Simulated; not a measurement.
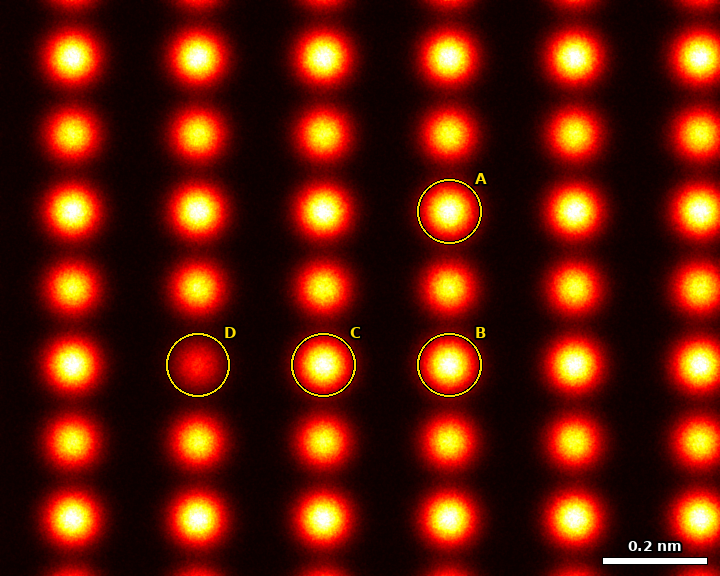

HAADF-like image of CePd₃ (Pm-3m, No. 221) along [211]. Simulation: incoherent imaging, intensity Z^1.7 per atom, probe width 0.76 Å, thin sample. Shot noise was added.

The sample is 1 repeat (10.4 Å) thick. One point defect was put into the perfect crystal, without relaxing the atoms around it. Brightness is counted from the darkest point of the image. Host structure: the geometry given to an electronic-structure calculation, possibly off equilibrium; the starting structure was generated, so it need not be a known form of this composition.

### Which ringed column holds the defect, and does it scatter more or less than its equals?

D; it scatters less. The column holds 2 atoms (Ce + Pd) through the sample, and one Ce atom is missing, so its peak drops to about 40 % of that of its equals.

Timing: the PBEsol single point behind this (4 atoms in its input) took 9.5 s of wall time on 4 threads (processor not recorded). The program was a development build.
